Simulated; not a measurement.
ThSb: band-structure calculation

- system: ThSb (4 atoms in the cell)
- method: DFT PBE, scalar-relativistic, plane waves, PAW, no spin polarisation

The structure was built on a prototype by a generator; it need not be a known phase. Figures and captions count atoms from 1; the log counts them from 0 in places.

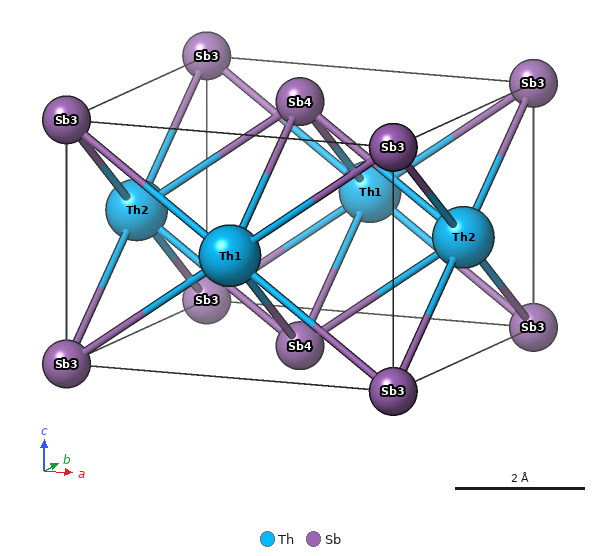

**Figure 1.** The input geometry (ball-and-stick view of the cell of the calculation, seen slightly off an axis; atoms are numbered from 1 in the order of the input). Near neighbours in the crystal (not all of them lie inside the picture): Th has 8 Sb at 3.38 Å; Sb has 8 Th at 3.38 Å.

Key numbers:

| quantity | value |
| --- | --- |
| outcome | converged |
| space group (tolerance 0.01 Å) | P4/mmm (123) |
| electrons treated | 54 |
| free energy | −39439.5375 eV |
| Fermi energy | 13.623 eV |
| gap on the k-point mesh | none (metallic) |
| pressure | −2.56 GPa |
| largest force (length of the vector) | 0.001 eV/Å |
| hardware | 2 threads of Arm Neoverse V1, 24 GiB of memory available, shared host |
| wall time | 38 s (CPU time 76 s) |
| peak memory | 0.67 GiB |

Remarks:

Spin–orbit coupling is left out, which matters for Th.

The input:
```yaml
crystal:
  lattice:
    - [5.5414683789, 0.0, 0.0]
    - [0.0, 5.5414683789, 0.0]
    - [0.0, 0.0, 3.8799693055]
  atoms:
    - { symbol: Th, position: [0.5, 0.0, 0.499866739] }
    - { symbol: Th, position: [0.0, 0.5, 0.500133261] }
    - { symbol: Sb, position: [0.0, 0.0, 0.0] }
    - { symbol: Sb, position: [0.5, 0.5, 0.0] }
basis:
  ecutwfc: 420
  ecutrho_ratio: 4
kpoints:
  mp_grid: { grid: [6, 6, 8] }
  band_path:
    path:
      - [[0.0, 0.0, 0.0], [0.0, 0.5, 0.0], [0.5, 0.5, 0.0], [0.0, 0.0, 0.0], [0.0, 0.0, 0.5], [0.0, 0.5, 0.5], [0.5, 0.5, 0.5], [0.0, 0.0, 0.5]]
      - [[0.0, 0.5, 0.0], [0.0, 0.5, 0.5]]
      - [[0.5, 0.5, 0.0], [0.5, 0.5, 0.5]]
    npoints: 14
hamiltonian:
  xc: pbe
scf:
  occupations: { method: gaussian, width: 0.05 }
  n_extra_bands: 19
output:
  forces: true
  stress: true
  eigenvalues: true
  populations: true
  hubbard: { sites: [{ species: Th, l: f }] }
  dos: { projected: true, de: 0.02, nscf_kmesh: { grid: [9, 9, 12] } }
  bader: true
  write_density: true
  write_potential: true
  elf: true
  volumetric_format: npy
```

Run as:
```bash
dft run input.yaml --threads 2 --pin off --max-ram 3072MiB --backend cpu --events-out ev --progress --plain --runs-dir out
```

Output:
```
Th: projections on atomic orbitals take those of the free atom [Xe 4f14 5d10] 5f0 6s2 6p6 6d2 7s2, of charge +0.00 (hamiltonian.pseudopotentials.projection_atoms); the dataset's partial waves leave at most 9.8e-5 of an orbital's norm unspanned inside its sphere
scf.n_extra_bands = 19 over 27 filled bands (N_el = 54.0): the run solves 46 bands
Engine: dft, aarch64-unknown-linux-gnu
Pseudopotentials: kind: paw
Pseudopotential: Th, paw, valence charge 12, recommended cutoff 420 eV (normal), Th.paw
Pseudopotential: Sb, paw, valence charge 15, recommended cutoff 420 eV (normal), Sb.paw
Functional definition: PBE
  parameter kappa = 0.804
  parameter beta = 0.06672455060314922
  exchange = pbe_x(kappa = kappa, mu = beta*pi^2/3)
  correlation = pbe_c(beta = beta)
Crystal: 4 atoms, lattice volume = 119.146 Å³
Basis set: ecut = 420 eV, 2353 PW (Γ), exchange–correlation on 80×80×54 points (8 copies of the dense FFT grid, shifted against one another)
Bands: 46, of which v1, the nominal top of the filled ones, is band 27 counted from 1 (26 counted from 0)
Symmetry: 16 space group operations
Space group: P4/nmm (ITA 129), of the structure as read, at distance tolerance 4.9e-5 Å
k-points: 50 of 288
Non-local potential: Th, projectors of the file, l = 0: 3, l = 1: 2, l = 2: 2, l = 3: 3
Non-local potential: Sb, projectors of the file, l = 0: 2, l = 1: 2, l = 2: 2, l = 3: 2
PAW form: soft (Blöchl's): semilocal exchange-correlation on the pseudo side does not see the compensation charge
PAW one-centre angular grid: Th, 590 points (default); XC on 64 Gauss nodes
PAW one-centre angular grid: Sb, 590 points (default); XC on 64 Gauss nodes
Initial density: superposition of atomic densities (neutral atoms: chi_scale 0, normalization atom), corrected by the library's trained network
Initial wavefunctions: pseudopotential atomic-orbital guess
Functional: x = pbe(κ = 0.804, μ = 0.2195149727645171), c = pbe(β = 0.06672455060314922)
SCF iter   1: F=—  HF=-39439.537228 eV  |F-HF|=—  |Δ(HF+E_count)|=         —  Δρ=4.02e-3  dr2=1.73e-2  ethr=1.77e-3  ⟨swp⟩=6.2  Hψ=8986  notcnv=0  defer=66
preconditioner: auto → Kerker (q_TF=auto, 2.391 Å⁻¹)  [metal: Δε(μ)=0.042 eV  Ē_g=11.312 eV  σ=0.050 eV  W_gap=0.44  n_scr=30 (ndim 8)  ℏωp=18.6 eV  f_vac=0.000  D(μ)=3.08/eV (n_scr^D=18)]
SCF iter   2: F=—  HF=-39439.536483 eV  |F-HF|=—  |Δ(HF+E_count)|=   7.45e-4  Δρ=2.39e-3  dr2=5.67e-3  ethr=3.20e-5  ⟨swp⟩=2.2  Hψ=3509  notcnv=0  defer=194
SCF iter   3: F=—  HF=-39439.537610 eV  |F-HF|=—  |Δ(HF+E_count)|=   1.13e-3  Δρ=5.17e-4  dr2=2.85e-4  ethr=1.05e-5  ⟨swp⟩=2.9  Hψ=2946  notcnv=0  defer=194
SCF iter   4: F=—  HF=-39439.537533 eV  |F-HF|=—  |Δ(HF+E_count)|=   7.75e-5  Δρ=2.04e-4  dr2=3.75e-5  ethr=5.28e-7  ⟨swp⟩=2.0  Hψ=2906  notcnv=0  defer=194
SCF iter   5: F=—  HF=-39439.537536 eV  |F-HF|=—  |Δ(HF+E_count)|=   3.14e-6  Δρ=4.53e-5  dr2=1.73e-6  ethr=6.94e-8  ⟨swp⟩=2.0  Hψ=2926  notcnv=0  defer=194
SCF iter   6: F=-39439.537536 eV  HF=-39439.537536 eV  |F-HF|=1.96e-8  |Δ(HF+E_count)|=   2.56e-7  Δρ=7.11e-6  dr2=4.88e-8  ethr=1.85e-10  ⟨swp⟩=12.9  Hψ=17034  notcnv=0
SCF 1 converged in 6 iterations: F = -39439.537536 eV  dr2 = 4.88e-8
  greatest PAW one-centre occupation: 0.995 electrons in one spin orbital (limit 2), on the Sb atom at site 3 (counted from 0), in its partial waves of l = 2
```

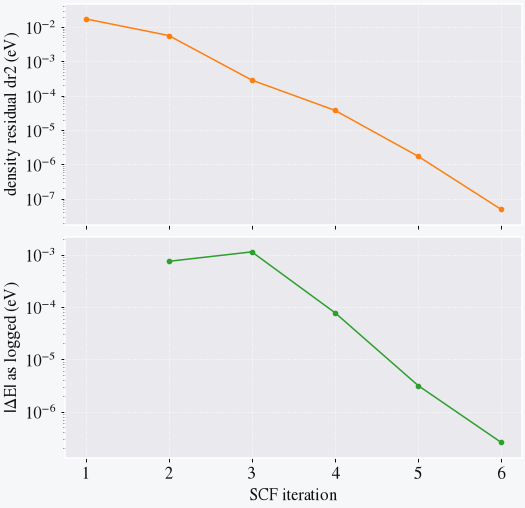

**Figure 2.** Convergence of the self-consistent field: density residual dr2 and size of the energy change against the SCF iteration. The residual falls at every step.

```
NSCF: frozen V_eff on 129 k-points
NSCF: frozen V_eff on 105 k-points
SCF converged after 6 iterations
Free energy (F): -39439.537536 eV
Harris-Foulkes:  -39439.537536 eV  (|F-HF|=1.96e-8)
Internal energy: -39439.533606 eV  (E = F + TS)
E sigma→0 (E₀):  -39439.535571 eV
Entropy (-TS):   -0.003931 eV (-0.983 meV/atom)
Fermi energy:    13.623463 eV
--- Per-component energies (eV) ---
  E_band       = -263.104334
  E_kinetic    = 863.376784
  E_local      = -3698.299635  (includes V_loc(G=0)·N_el)
  E_nonlocal   = 1043.354669
  E_hartree    = 1582.000152
  E_xc         = -1053.912369
  E_vxc        = -547.123147  (∫ρ·V_xc dr)
  E_paw        = -33251.533414  (= ΣΔE_a)
  E_vpaw       = -1088.417275  (= ΣTr[D̂ρ^β])
  E_aug_tail   = -0.000004  (compensation charges beyond the density's cutoff)
  E_ewald      = -4924.519790
  E_smearing   = -0.003931  (= −TS)
  E_closure    = -0.000000  (closes the sum)
  Σ components = -39439.537536   (vs F -39439.537536, Δ=0.00e0)
--- Forces (eV/Å), atoms counted from 1 ---
  atom   1  Th    -0.00000000     0.00000000     0.00102741
  atom   2  Th     0.00000000     0.00000000    -0.00102741
  atom   3  Sb     0.00000000     0.00000000    -0.00000000
  atom   4  Sb    -0.00000000     0.00000000     0.00000000
  max |Σ_I F_I| component: 2.17e-19 eV/Å
--- Stress (GPa, compression-positive) ---
       -2.578554       0.000000       0.000000
        0.000000      -2.578554       0.000000
        0.000000       0.000000      -2.524422
  P = ⅓ Tr σ = -2.5605 GPa (-25.605 kbar)
--- Band table (eV; the first three rows and the last of 50) ---
  k-point 0: bands = ["-26.2539", "-26.2056", "-14.5447", "-14.5425", "-14.5425", "-14.5386", "-14.5386", "-14.5383", "-14.5362", "-14.5346", "-14.5282", "-14.5119", "-4.4562", "-4.4562", "-3.9111", "-3.9111", "-3.8663", "-3.7356", "3.3539", "4.7405", "11.3335", "11.3335", "12.2973", "12.3170", "12.4531", "13.4493", "13.4493", "13.5489", "13.7025", "15.1703", "15.1703", "15.2698", "15.2698", "15.2856", "15.2856", "15.3091", "15.7199", "15.8483", "15.8483", "15.9854", "16.0633", "16.2841", "16.6482", "16.9579", "16.9579", "17.0084"]
  k-point 1: bands = ["-26.2498", "-26.2017", "-14.5454", "-14.5437", "-14.5437", "-14.5395", "-14.5395", "-14.5382", "-14.5345", "-14.5338", "-14.5257", "-14.5119", "-4.4368", "-4.4368", "-3.9897", "-3.8983", "-3.8983", "-3.8292", "3.5675", "4.8623", "10.9532", "10.9532", "11.9203", "12.3812", "12.8154", "12.9103", "13.3115", "13.3115", "13.4027", "15.1867", "15.1867", "15.2296", "15.2785", "15.2785", "15.6445", "15.6445", "15.6871", "15.9685", "16.0168", "16.0168", "16.0724", "16.1777", "16.4616", "16.4616", "16.6119", "17.3159"]
  k-point 2: bands = ["-26.2400", "-26.1922", "-14.5471", "-14.5465", "-14.5465", "-14.5417", "-14.5417", "-14.5381", "-14.5343", "-14.5281", "-14.5199", "-14.5118", "-4.3894", "-4.3894", "-4.2682", "-4.0462", "-3.8670", "-3.8670", "4.1244", "5.2040", "10.2490", "10.2490", "10.5413", "11.2931", "12.6146", "12.9631", "12.9631", "14.0980", "14.1038", "15.0002", "15.2483", "15.2483", "15.2857", "15.2857", "15.6156", "15.8086", "15.8086", "15.9287", "16.1200", "16.1421", "16.1421", "16.2073", "16.8831", "16.9944", "16.9944", "17.4566"]
  k-point 49: bands = ["-26.2025", "-26.2025", "-14.5455", "-14.5455", "-14.5430", "-14.5430", "-14.5422", "-14.5422", "-14.5266", "-14.5266", "-14.5118", "-14.5118", "-4.4617", "-4.4617", "-4.4483", "-4.4483", "-3.7726", "-3.7726", "4.7888", "4.7888", "11.2914", "11.2914", "11.3553", "11.3553", "12.4776", "12.4776", "13.6208", "13.6208", "15.1391", "15.1391", "15.1719", "15.1719", "15.1774", "15.1774", "15.1921", "15.1921", "15.8591", "15.8591", "15.8952", "15.8952", "15.9887", "15.9887", "16.0497", "16.0497", "16.1542", "16.1542"]
--- Löwdin populations: 4 sites ---
  site symbol       q [e]
     0     Th     11.9301
     1     Th     11.9301
     2     Sb     15.0191
     3     Sb     15.0191
  spilling = 0.001879 (of n_electrons = 54.000000)
--- Bader charges: 4 sites ---
  site symbol  charge [e]  shift [e]
     0     Th      1.2858     0.0000
     1     Th      1.2858     0.0000
     2     Sb     -1.2858     0.0000
     3     Sb     -1.2858     0.0000
  estimated error of the sums over rays = 5.1e-4 e
--- Occupation matrices: 2 shells (Löwdin-built; ε = 2.00e-2, provisional) ---
  Th0 f_5F: site group C4v (4mm)
  Th0 f_5F -      Tr n = 0.2592  λ = 0.022 0.023 0.023 0.030 0.031 0.031 0.100  [6× z3 0.17 (T1u 0.50) E(0.67) | z(x2-y2) 1.00 (A2u 1.00) B1(1.00)]
  Th1 f_5F: site group C4v (4mm)
  Th1 f_5F -      Tr n = 0.2592  λ = 0.022 0.023 0.023 0.030 0.031 0.031 0.100  [6× z3 0.17 (T1u 0.50) E(0.67) | z(x2-y2) 1.00 (A2u 1.00) B1(1.00)]
  Tr n, λ and their labels are of the run-group-symmetrised matrices; stabiliser: 32 of 32 elements of G0×{1,Θ} (closed), max defect 2.2e-16 at τ = 4.2e-3
```

File bader_charges.tsv:
```
# site	symbol	x_ang	y_ang	z_ang	partial_charge_e	electrons	volume_ang3	relative_density_drop	shared_charge_e	partial_wave_shift_e
# quadrature_error_electrons = 5.1e-4
0	Th	2.7707	0.0000	1.9395	1.28582	88.71418	26.97	-	1.28582	0.00000
1	Th	0.0000	2.7707	1.9405	1.28581	88.71419	26.97	-	1.28581	0.00000
2	Sb	0.0000	0.0000	0.0000	-1.28581	52.28581	32.60	-	-1.28581	0.00000
3	Sb	2.7707	2.7707	0.0000	-1.28581	52.28581	32.60	-	-1.28581	0.00000
```

File populations.tsv:
```
# site	symbol	l	j	q
# orbitals = lowdin
# n_electrons = 54.000000
# spilling = 0.001879
# projection_atom_Th: [Xe 4f14 5d10] 5f0 6s2 6p6 6d2 7s2
0	Th	0_6S	-	1.949316
0	Th	0_7S	-	0.580565
0	Th	1_6P	-	5.952666
0	Th	2_6D	-	2.929208
0	Th	3_5F	-	0.518374
1	Th	0_6S	-	1.949316
1	Th	0_7S	-	0.580565
1	Th	1_6P	-	5.952666
1	Th	2_6D	-	2.929208
1	Th	3_5F	-	0.518374
2	Sb	0_5S	-	1.530329
2	Sb	1_5P	-	3.496398
2	Sb	2_4D	-	9.992399
3	Sb	0_5S	-	1.530329
3	Sb	1_5P	-	3.496398
3	Sb	2_4D	-	9.992399
```

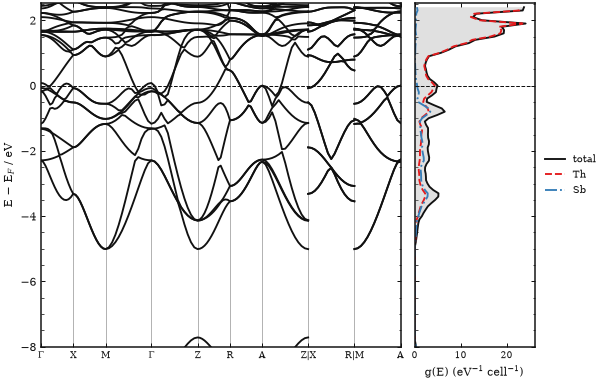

**Figure 3.** Band structure along Γ–X–M–Γ–Z–R–A–Z|X–R|M–A and density of states (projected on Löwdin-orthogonalised atomic shells), with energies from the Fermi level. Bands cross the Fermi level: a metal at this level of theory.

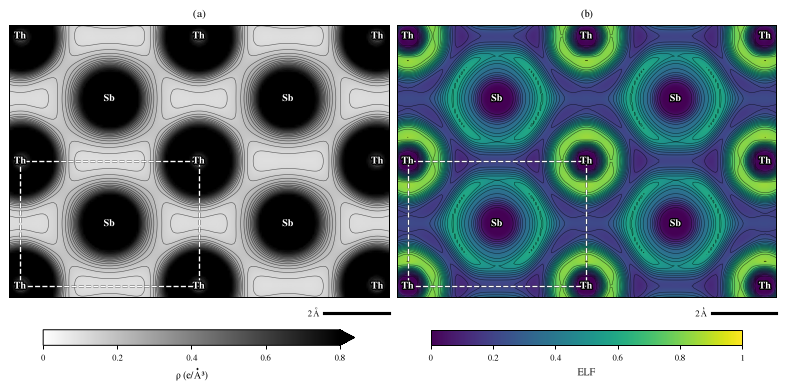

**Figure 4.** (a) valence pseudo-density; (b) ELF on the (100) plane of the calculation cell. The plane passes through Th and Sb nuclei. Th–Sb (3.38 Å): ρ is about 0.19 e/Å³ halfway; the ELF peaks at about 0.60 in the valence shell of Sb, 1.4 Å from its nucleus, and drops to about 0.20 between the two atoms (no localised pair between them). Away from the nuclei the density in this plane falls to 0.1 e/Å³ at its lowest. The strong features right at Th lie inside the PAW spheres (semicore, d or f shells) and say nothing about bonding. In a PAW calculation such maps are meaningful between the atoms, not at the nuclei.

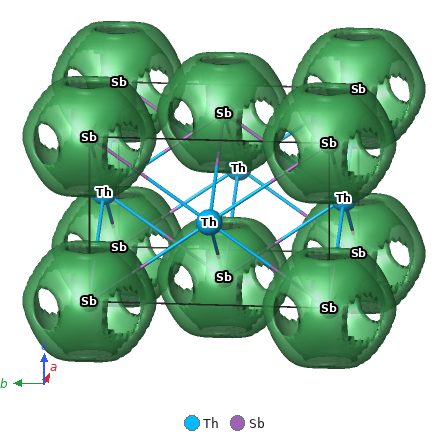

**Figure 5.** Isosurface of the electron localisation function at 0.55 (green), seen at an oblique angle. Core shells and regions of very low density are left out. Sticks mark near contacts. The outline is the calculation cell. Profiles from the grid: Th–Sb (3.38 Å): the ELF peaks at about 0.60 in the valence shell of Sb, 1.4 Å from its nucleus, and drops to about 0.20 between the two atoms (no localised pair between them).
